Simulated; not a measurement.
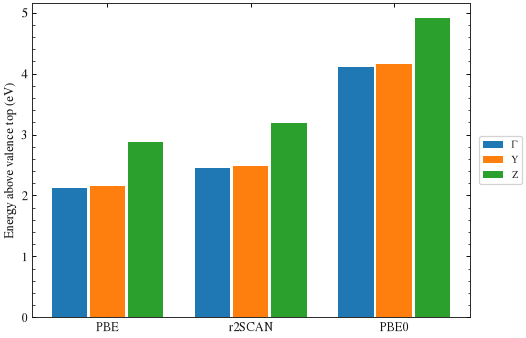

Lowest conduction level at each named k point, counted from the valence-band top at U, by several methods on one cell of BaTi2PbO6, space group Pmm2, 10 atoms in the cell, relaxed with r2SCAN; a = 3.93 Å, b = 7.85 Å, c = 4.21 Å, α = 90.00°, β = 90.00°, γ = 90.00°. All runs are without spin-orbit coupling and carry no moments. In reduced coordinates of the cell that was run, Y is (0, 0, −0.5), Z is (0, −0.5, 0) and U is (−0.5, −0.5, 0). The cell is at 4 GPa in PBE.

| method | program | Γ (eV) | Y (eV) | Z (eV) |
| --- | --- | --- | --- | --- |
| PBE | unnamed code | 2.12 | 2.16 | 2.88 |
| r2SCAN | unnamed code | 2.45 | 2.49 | 3.19 |
| PBE0 | unnamed code | 4.11 | 4.16 | 4.91 |

Question: What does HSE06 give? It was run as: HSE06, built-in PAW set, 4×2×4 k mesh, 420 eV cutoff, fixed occupations.

Answer: HSE06 screens off the long-range part of PBE0's exact exchange, so it lies between PBE and PBE0, here 0.73 eV under PBE0 at Γ. HSE06 gives 3.38 eV at Γ, 3.43 eV at Y and 4.17 eV at Z, which is +1.26 eV from PBE at Γ.

Question: Does HSE06 shift these levels rigidly from PBE?

Answer: The shifts are +1.26 eV at Γ, +1.27 eV at Y and +1.29 eV at Z, and at points that aren't plotted +1.31 eV (T), +1.28 eV (X), +1.39 eV (S), +1.24 eV (U) and +1.35 eV (R): over the named points that both runs hold, a spread of 0.15 eV on a mean of 1.30 eV, so one shift describes them well.

Question: How do the methods rank at Γ?

Answer: From low to high: PBE 2.12, r2SCAN 2.45, HSE06 3.38, PBE0 4.11 eV.

Settings. PBE: built-in PAW set, 6×4×6 k mesh, 420 eV cutoff, Fermi-Dirac smearing of 0.02 eV. r2SCAN: built-in PAW set, 6×4×6 k mesh, 500 eV cutoff, fixed occupations. PBE0: built-in PAW set, 4×2×4 k mesh, 420 eV cutoff, fixed occupations.

Spin-orbit coupling is left out, which matters for Pb. The cell was built by a generator and needn't be a form met in nature. r2SCAN, HSE06 and PBE0: the PAW data sets were made with another functional. In reduced coordinates of the cell that was run, T is (0, −0.5, −0.5), X is (−0.5, 0, 0), S is (−0.5, 0, −0.5), U is (−0.5, −0.5, 0) and R is (−0.5, −0.5, −0.5).

Wall times with 10 atoms in the input: PBE band structure, 28 s on 2 threads; r2SCAN single point, 29 s on 2 threads; PBE0 single point, 46 s on one NVIDIA H100 GPU, with 2 threads; HSE06 single point, 49 s on one NVIDIA H100 GPU, with 2 threads. They ran on 2 threads of AMD EPYC 7R13 (Zen 3), plus one NVIDIA H100 GPU for 2 of the runs. The times give a sense of scale, and aren't a controlled comparison. The hosts were shared with other jobs. The program was a development build.
